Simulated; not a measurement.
# Ba2MgIrO6: a failed or faulty run and its cure

System: Ba2MgIrO6 (Fm-3m, 10 atoms in the cell).
Method of the first run: DFT, PBE, plane waves, PAW, no spin polarisation.

The structure is a generated one, with these elements put on the sites of a known structure type; it need not be a known phase. Some settings of this run were made unusual or wrong on purpose. Text and figures count atoms from 1; the logs count them from 0 in places.

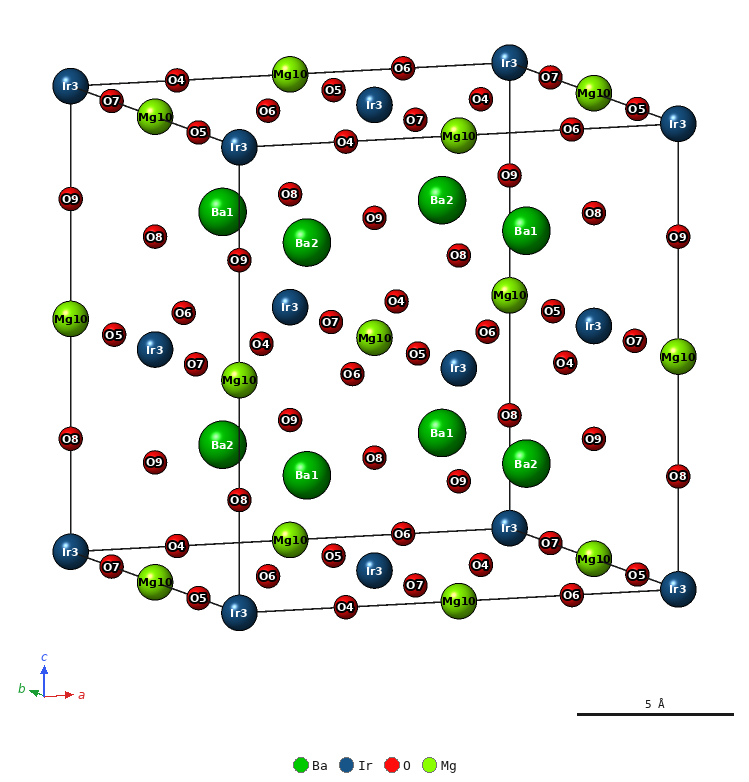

The structure as given in the input (ball-and-stick view of the cell 4 times as large as that of the calculation, set on its symmetry axes, seen slightly off an axis; atoms are numbered from 1 in the order of the input).

Input file, the first run:
```yaml
crystal:
  lattice:
    - [0.0, 7.54690086, 7.54690086]
    - [7.54690086, 0.0, 7.54690086]
    - [7.54690086, 7.54690086, 0.0]
  atoms:
    - { symbol: Ba, position: [0.25, 0.25, 0.25] }
    - { symbol: Ba, position: [0.75, 0.75, 0.75] }
    - { symbol: Ir, position: [0.0, 0.0, 0.0] }
    - { symbol: O, position: [0.7575, 0.2425, 0.2425] }
    - { symbol: O, position: [0.2425, 0.7575, 0.2425] }
    - { symbol: O, position: [0.2425, 0.7575, 0.7575] }
    - { symbol: O, position: [0.7575, 0.2425, 0.7575] }
    - { symbol: O, position: [0.2425, 0.2425, 0.7575] }
    - { symbol: O, position: [0.7575, 0.7575, 0.2425] }
    - { symbol: Mg, position: [0.5, 0.5, 0.5] }
  symmetry: { tolerance: 0.0003 }
kpoints:
  mp_grid: { grid: [4, 4, 4], shift: [0, 0, 0] }
magnetization:
  spin_polarized: false
scf:
  occupations: { method: fermi_dirac }
  max_iter: 100
hamiltonian:
  pseudopotentials: { kind: paw }
  xc: pbe
basis:
  ecutwfc: 420
output:
  forces: true
  stress: true
  eigenvalues: true
```

Command:
```bash
dft run input.yaml --threads 1 --pin off --max-ram 2560MiB --backend cpu --events-out ev --progress --plain --runs-dir out
```

Hardware: 1 thread of an Arm (aarch64) CPU, shared host.

Output, shortened to warnings, some set-up lines, iterations and results (the first run):
```
Basis set: ecut = 420 eV, 16865 PW (Γ), exchange–correlation on 144×144×144 points (8 copies of the dense FFT grid, shifted against one another)
Symmetry: 48 space group operations
k-points: 8 of 64
Initial density: superposition of atomic densities (neutral atoms: chi_scale 0, normalization atom), corrected by the library's trained network
[...]
SCF iter   1: F=—  HF=-29129.196755 eV  |F-HF|=—  |Δ(HF+E_count)|=         —  Δρ=2.90e-2  dr2=1.96e1  ethr=1.77e-3  ⟨swp⟩=10.8  Hψ=1815  notcnv=0  defer=6
SCF iter   2: F=—  HF=-29123.446816 eV  |F-HF|=—  |Δ(HF+E_count)|=    5.75e0  Δρ=3.19e-2  dr2=1.44e1  ethr=1.77e-3  ⟨swp⟩=16.4  Hψ=5729  notcnv=0
SCF iter   3: F=—  HF=-29124.264218 eV  |F-HF|=—  |Δ(HF+E_count)|=   8.17e-1  Δρ=1.38e-2  dr2=4.21e0  ethr=1.77e-3  ⟨swp⟩=11.5  Hψ=2273  notcnv=1  defer=2
SCF iter   4: F=—  HF=-29123.130200 eV  |F-HF|=—  |Δ(HF+E_count)|=    1.13e0  Δρ=6.19e-3  dr2=9.22e-1  ethr=1.77e-3  ⟨swp⟩=6.4  Hψ=1061  notcnv=0  defer=1
SCF iter   5: F=—  HF=-29123.344174 eV  |F-HF|=—  |Δ(HF+E_count)|=   2.14e-1  Δρ=2.22e-2  dr2=1.48e1  ethr=1.11e-3  ⟨swp⟩=7.4  Hψ=1387  notcnv=0  defer=5  recentre
[... 6 lines ...]
SCF iter  12: F=—  HF=-29122.922325 eV  |F-HF|=—  |Δ(HF+E_count)|=   3.23e-4  Δρ=1.34e-5  dr2=2.44e-6  ethr=2.30e-6  ⟨swp⟩=1.4  Hψ=515  notcnv=0  defer=3
SCF iter  13: F=—  HF=-29122.922145 eV  |F-HF|=—  |Δ(HF+E_count)|=   1.80e-4  Δρ=7.36e-6  dr2=1.24e-6  ethr=2.94e-9  ⟨swp⟩=4.0  Hψ=1417  notcnv=0  defer=3
SCF iter  14: F=—  HF=-29122.922145 eV  |F-HF|=—  |Δ(HF+E_count)|=   3.60e-8  Δρ=5.26e-6  dr2=1.11e-6  ethr=1.50e-9  ⟨swp⟩=2.2  Hψ=590  notcnv=0  defer=3
SCF iter  15: F=-29122.922145 eV  HF=-29122.922145 eV  |F-HF|=2.29e-9  |Δ(HF+E_count)|=   1.95e-7  Δρ=1.12e-6  dr2=8.81e-9  ethr=1.20e-10  ⟨swp⟩=23.2  Hψ=2734  notcnv=0
SCF 1 converged in 15 iterations: F = -29122.922145 eV  dr2 = 8.81e-9
SCF converged after 15 iterations
Free energy (F): -29122.922145 eV
Harris-Foulkes:  -29122.922145 eV  (|F-HF|=2.29e-9)
Internal energy: -29121.342979 eV  (E = F + TS)
E sigma→0 (E₀):  -29122.132562 eV
Entropy (-TS):   -1.579166 eV (-157.917 meV/atom)
Fermi energy:    -1.718829 eV
--- Per-component energies (eV) ---
  E_band       = -1546.900207
  E_kinetic    = 2015.762628
  E_local      = -10521.778269  (includes V_loc(G=0)·N_el)
  E_nonlocal   = 578.672561
  E_hartree    = 4019.976357
  E_xc         = -1038.041153
  E_vxc        = -1120.849360  (∫ρ·V_xc dr)
  E_paw        = -20908.087957  (= ΣΔE_a)
  E_vpaw       = -538.675539  (= ΣTr[D̂ρ^β])
  E_aug_tail   = 0.013545  (compensation charges beyond the density's cutoff)
  E_ewald      = -3267.860692
  E_smearing   = -1.579166  (= −TS)
  E_closure    = -0.000000  (closes the sum)
  Σ components = -29122.922145   (vs F -29122.922145, Δ=0.00e0)
--- Forces (eV/Å), atoms counted from 1 ---
  atom   1  Ba     0.00000000     0.00000000     0.00000000
  atom   2  Ba     0.00000000     0.00000000    -0.00000000
  atom   3  Ir     0.00000000    -0.00000000     0.00000000
  atom   4  O     -0.07261249    -0.00000000     0.00000000
  atom   5  O      0.00000000    -0.07261249    -0.00000000
  atom   6  O      0.07261249     0.00000000     0.00000000
  atom   7  O     -0.00000000     0.07261249    -0.00000000
  atom   8  O     -0.00000000     0.00000000    -0.07261249
  atom   9  O     -0.00000000     0.00000000     0.07261249
  atom  10  Mg     0.00000000     0.00000000     0.00000000
  max |Σ_I F_I| component: 5.55e-17 eV/Å
--- Stress (GPa, compression-positive) ---
       -2.948372       0.000000      -0.000000
        0.000000      -2.948372       0.000000
       -0.000000      -0.000000      -2.948372
  P = ⅓ Tr σ = -2.9484 GPa (-29.484 kbar)
```

Question: What should be changed in this input?

Answer: The input was spoiled on purpose: a lattice typed in bohr (`crystal.lattice`). Numbers in bohr are read as ångström, so the cell is 1.89 times too large and the atoms hardly bond. The program still converged, but the numbers can't be taken as results for the intended system.

A run of the same system that converges differs from this input as follows (lines with − go, lines with + come):
```diff
-    - [0.0, 7.54690086, 7.54690086]
-    - [7.54690086, 0.0, 7.54690086]
-    - [7.54690086, 7.54690086, 0.0]
+    - [0.0, 3.993648, 3.993648]
+    - [3.993648, 0.0, 3.993648]
+    - [3.993648, 3.993648, 0.0]
-  max_iter: 100
```

Output, shortened to warnings, some set-up lines, iterations and results (the second run):
```
Basis set: ecut = 420 eV, 2445 PW (Γ), exchange–correlation on 80×80×80 points (8 copies of the dense FFT grid, shifted against one another)
Symmetry: 48 space group operations
k-points: 8 of 64
Initial density: superposition of atomic densities (neutral atoms: chi_scale 0, normalization atom), corrected by the library's trained network
[...]
SCF iter   1: F=—  HF=-29168.455525 eV  |F-HF|=—  |Δ(HF+E_count)|=         —  Δρ=2.48e-3  dr2=1.81e-2  ethr=1.77e-3  ⟨swp⟩=6.2  Hψ=1627  notcnv=0  defer=15
SCF iter   2: F=—  HF=-29168.454186 eV  |F-HF|=—  |Δ(HF+E_count)|=   1.34e-3  Δρ=1.41e-3  dr2=7.44e-3  ethr=2.18e-5  ⟨swp⟩=2.0  Hψ=714  notcnv=0  defer=18
SCF iter   3: F=—  HF=-29168.453250 eV  |F-HF|=—  |Δ(HF+E_count)|=   9.36e-4  Δρ=5.67e-4  dr2=3.31e-4  ethr=8.96e-6  ⟨swp⟩=2.0  Hψ=531  notcnv=0  defer=18
SCF iter   4: F=—  HF=-29168.453173 eV  |F-HF|=—  |Δ(HF+E_count)|=   7.71e-5  Δρ=1.47e-4  dr2=4.23e-5  ethr=3.99e-7  ⟨swp⟩=2.1  Hψ=638  notcnv=0  defer=18
SCF iter   5: F=—  HF=-29168.453203 eV  |F-HF|=—  |Δ(HF+E_count)|=   3.02e-5  Δρ=5.66e-5  dr2=4.66e-6  ethr=5.10e-8  ⟨swp⟩=2.2  Hψ=720  notcnv=0  defer=18
SCF iter   6: F=—  HF=-29168.453203 eV  |F-HF|=—  |Δ(HF+E_count)|=   4.57e-7  Δρ=1.32e-5  dr2=3.46e-7  ethr=5.62e-9  ⟨swp⟩=2.0  Hψ=599  notcnv=0  defer=18
SCF iter   7: F=-29168.453203 eV  HF=-29168.453203 eV  |F-HF|=3.44e-8  |Δ(HF+E_count)|=   2.13e-8  Δρ=4.79e-6  dr2=4.90e-8  ethr=1.20e-10  ⟨swp⟩=12.8  Hψ=2111  notcnv=0
SCF 1 converged in 7 iterations: F = -29168.453203 eV  dr2 = 4.90e-8
SCF converged after 7 iterations
Free energy (F): -29168.453203 eV
Harris-Foulkes:  -29168.453203 eV  (|F-HF|=3.44e-8)
Internal energy: -29168.213707 eV  (E = F + TS)
E sigma→0 (E₀):  -29168.333455 eV
Entropy (-TS):   -0.239495 eV (-23.950 meV/atom)
Fermi energy:    11.620395 eV
--- Per-component energies (eV) ---
  E_band       = -504.110913
  E_kinetic    = 2094.292336
  E_local      = -5878.643661  (includes V_loc(G=0)·N_el)
  E_nonlocal   = 569.696703
  E_hartree    = 2216.723414
  E_xc         = -1081.273535
  E_vxc        = -1181.069734  (∫ρ·V_xc dr)
  E_paw        = -20913.662034  (= ΣΔE_a)
  E_vpaw       = -541.860489  (= ΣTr[D̂ρ^β])
  E_aug_tail   = 0.014711  (compensation charges beyond the density's cutoff)
  E_ewald      = -6175.361641
  E_smearing   = -0.239495  (= −TS)
  E_closure    = 0.000000  (closes the sum)
  Σ components = -29168.453203   (vs F -29168.453203, Δ=0.00e0)
--- Forces (eV/Å), atoms counted from 1 ---
  atom   1  Ba     0.00000000    -0.00000000    -0.00000000
  atom   2  Ba    -0.00000000     0.00000000    -0.00000000
  atom   3  Ir    -0.00000000    -0.00000000    -0.00000000
  atom   4  O      0.06540426    -0.00000000     0.00000000
  atom   5  O      0.00000000     0.06540426    -0.00000000
  atom   6  O     -0.06540426     0.00000000     0.00000000
  atom   7  O     -0.00000000    -0.06540426     0.00000000
  atom   8  O     -0.00000000    -0.00000000     0.06540426
  atom   9  O      0.00000000    -0.00000000    -0.06540426
  atom  10  Mg     0.00000000    -0.00000000     0.00000000
  max |Σ_I F_I| component: 4.02e-17 eV/Å
--- Stress (GPa, compression-positive) ---
        7.601741       0.000000       0.000000
        0.000000       7.601741      -0.000000
        0.000000      -0.000000       7.601741
  P = ⅓ Tr σ = 7.6017 GPa (76.017 kbar)
```

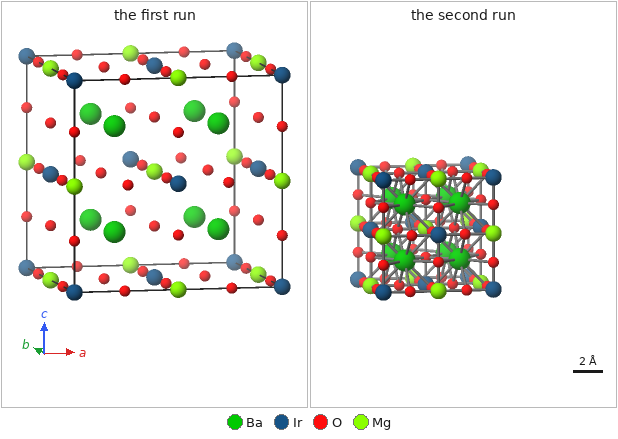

The two input geometries at one scale (ball-and-stick view of the cell 4 times as large as that of the calculation, set on its symmetry axes, seen slightly off an axis). No atom moves by more than 0.005 Å relative to the cell. Cell: a = b = c 15.094 → 7.987 Å (−47.1 %). Volume −85.2 %. Among the contacts that change: Ba–O 5.338 → 2.825 Å, Mg–O 3.887 → 2.057 Å, Ir–O 3.660 → 1.937 Å.

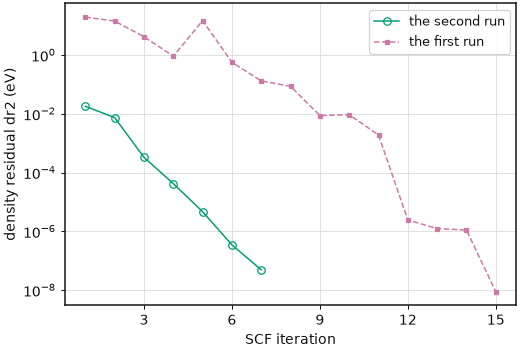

Convergence of the two runs: density residual dr2 against the SCF iteration. The second run takes 7 iterations in all, and the first run takes 15.

The two runs side by side:

| quantity | the first run | the second run |
| --- | --- | --- |
| outcome | converged | converged |
| free energy per atom (eV) | −2912.2922 | −2916.8453 |
| energy per atom, smearing taken to zero (eV) | −2912.2133 | −2916.8333 |
| pressure (GPa) | −2.95 | 7.60 |
| volume per atom (Å³) | 85.97 | 12.74 |
| largest force (eV/Å) | 0.073 | 0.065 |
| SCF iterations | 15 | 7 |
| irreducible k-points | 8 | 8 |
| plane waves at Γ | 16865 | 2445 |
| wall time (shared host) | 66 s | 3.9 s |

With the same functional and potentials, the second run lies 4553.1 meV per atom lower. The pressure goes from −2.95 to 7.60 GPa. The volume per atom goes from 85.97 to 12.74 Å³. The SCF takes 7 iterations against 15. The plane waves at Γ go from 16865 to 2445.

Notes on the second run: Spin–orbit coupling is left out, which matters for Ir. The cell holds an odd number of electrons but the run has no spin polarisation, so it comes out as a metal. The cell is under a pressure of 7.6 GPa at this level, so it is not at its equilibrium volume.
